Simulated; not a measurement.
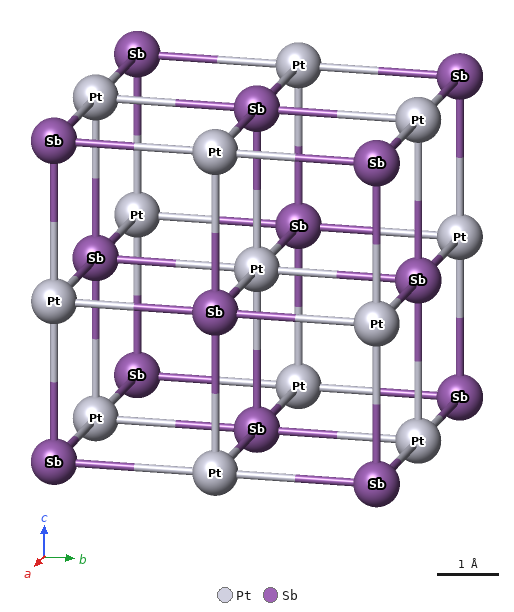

This is crystalline SbPt (built on the rocksalt type). The picture is a ball-and-stick view of the conventional cell (4 times the calculation's cell), seen slightly off an axis. Lengths and directions refer to the drawn axes.

Method: DFT PBEsol, scalar-relativistic, plane waves, PAW. Settings: plane-wave cutoff 420 eV; k-point mesh 10 × 10 × 10; occupations gaussian; smearing width 0.05 eV; no spin polarisation.

Now this is done to it. The cell is strained by −2.0 % along b and none across it (volume −2.0 %), the atoms keeping their fractional coordinates. No relaxation follows.

The input:
```yaml
crystal:
  lattice:
    - [0.0, 2.6815283789, 2.7362534479]
    - [2.7362534479, 0.0, 2.7362534479]
    - [2.7362534479, 2.6815283789, 0.0]
  atoms:
    - { symbol: Pt, position: [0.5, 0.5, 0.5] }
    - { symbol: Sb, position: [0.0, 0.0, 0.0] }
basis:
  ecutwfc: 420
  ecutrho_ratio: 4
kpoints:
  mp_grid: { grid: [10, 10, 10] }
hamiltonian:
  xc: pbesol
scf:
  occupations: { method: gaussian, width: 0.05 }
output:
  forces: true
  stress: true
  eigenvalues: true
```

**What does the calculation give for the changed structure?**

Near-neighbour distances before and after: Pt–Sb 2.736 → 2.682 to 2.736 Å. The space group (tolerance 0.01 Å) goes from Fm-3m (No. 225) to I4/mmm (No. 139). Energy change: +6.7 meV per atom. Pressure: 0.1 GPa before, 3.1 GPa after. The principal stresses (compression positive) are 5.5 GPa along b and 2.0 GPa across it. All forces vanish by symmetry.

Drawn alike, the variant:

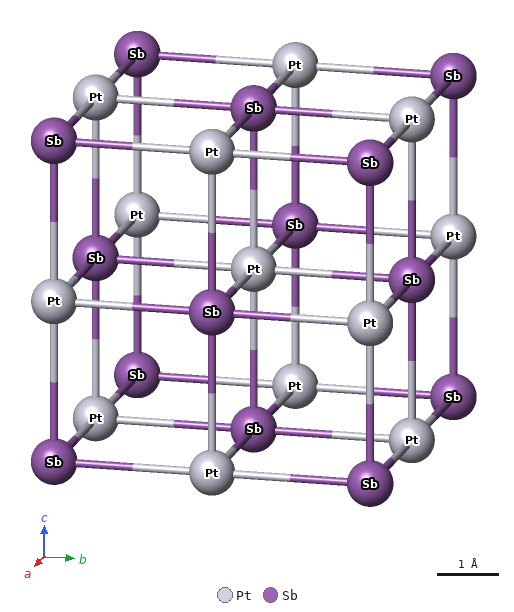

Wall-clock times with 2 atoms in the input: PBEsol single point, 2.1 s; PBEsol elastic-constant run, 12 s. They ran on 4 threads (processor not recorded). Each time covers all that its run computed. The program was a development build.
